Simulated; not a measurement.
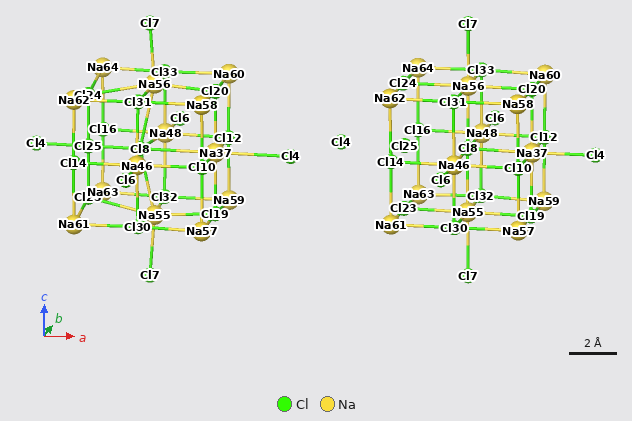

Two geometries of a defect cell of composition Cl₃₃Na₃₁ (cell charge +2), drawn at one scale. One is the start of a relaxation, the other its converged end. A ball-and-stick model of the atoms within 5.8 Å of the atom that moves most (axes of the cell of the calculation (origin shifted)), seen slightly off an axis.

Level of theory: DFT, PBEsol, PAW, plane waves. Settings: plane-wave cutoff 420 eV; k-point mesh 1 × 1 × 1; mesh shifted by (0.25, 0.25, 0.25); no spin polarisation; atoms relaxed in a fixed cell; force threshold 0.03 eV/Å; at most 80 steps.

**Which geometry has the lower energy?**

The left one is the relaxed one. The energy falls by 1.355 eV per cell of the calculation in 9 geometry steps. The largest force component goes from 0.21 to 0.0033 eV/Å. The largest moves, 0.51 Å, are those of Cl8 and Cl24. Cl8 goes along −a. Largest moves by element: Cl 0.51 Å, Na 0.19 Å. The cell stays as it was. Some distances before and after: Cl4–Na37 2.802 → 3.317 Å, Cl23–Cl25 2.786 → 2.283 Å, Cl24–Cl25 2.778 → 2.283 Å, Cl8–Na37 2.838 → 3.316 Å. New near contacts form, among them: Cl23–Cl25 (2.79 → 2.28 Å), Cl24–Cl25 (2.78 → 2.28 Å), Cl4–Cl25 (2.78 → 2.28 Å), Cl8–Cl25 (2.78 → 2.28 Å). Bond angles that change, for instance: Cl8–Na55–Cl23 89.7° → 65.5°, Na55–Cl8–Na56 179.5° → 155.5°, Cl8–Na56–Cl24 89.0° → 65.5°.

Limits of the set-up: the cell is charged, on a uniform background, and energies carry no finite-size correction.

Run time: the PBEsol relaxation behind this (64 atoms in its input) took 16 s on one NVIDIA GB300 GPU, with 8 threads of Arm Neoverse V2. Launch command: `dft run in.yaml --threads 8 --pin off --max-ram 118750MiB --runs-dir r --events-out ev --progress --plain --backend cuda --devices 0,`. The host was shared, and the program was a development build.
